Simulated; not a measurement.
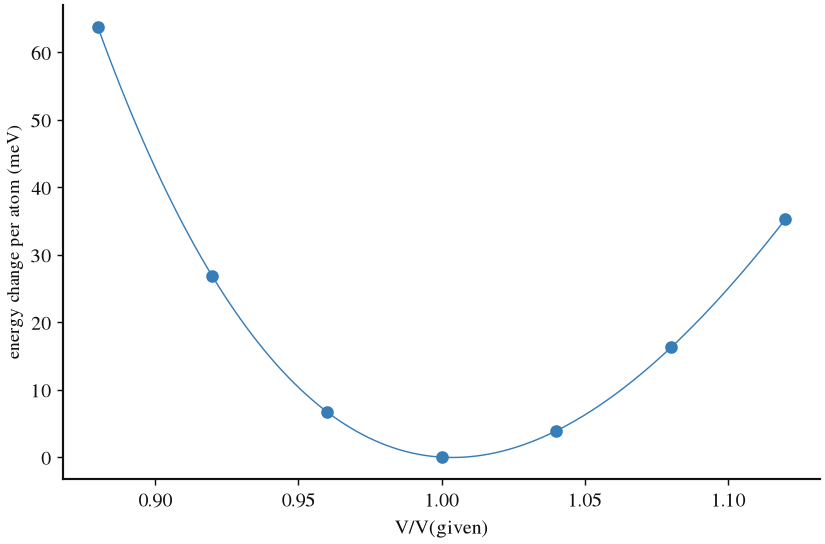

Plotted: energy change per atom against V/V(given).

How it was computed, with an electronic-structure code: plane-wave DFT, scalar-relativistic PAW made under PBE with cores redone for the functional, no dispersion; the given relaxed cell is scaled uniformly, energy at zero smearing counts from the unscaled cell, pressure at the given Fermi-Dirac smearing is positive in compression. Level: PBEsol, no spin polarisation.

For which of these solids was it computed?
A. Re, P6_3/mmc (No. 194), 14.6 Å³/atom
B. Ga, P6_3/mmc (No. 194), 17.8 Å³/atom
C. Bi, Pm-3m (No. 221), 33.5 Å³/atom

B, Ga: energy change per atom from 0.00 meV to 63.80 meV, V0 17.92 Å³/atom, B0 58.2 GPa. The others give: Bi, energy change per atom from 0 meV to 105 meV, V0 33.5 Å³/atom, B0 53.3 GPa; Re, energy change per atom from 0 meV to 321 meV, V0 14.55 Å³/atom, B0 391 GPa.

Timing: 21 timed runs behind this (PBEsol equation of state) needed 0.59 to 5.6 s of wall time each (median 1.8 s), on 2 threads of Arm Neoverse V1 or Arm Neoverse V2 (where recorded). Some hosts were shared, so the times are rough. The program was a development build.
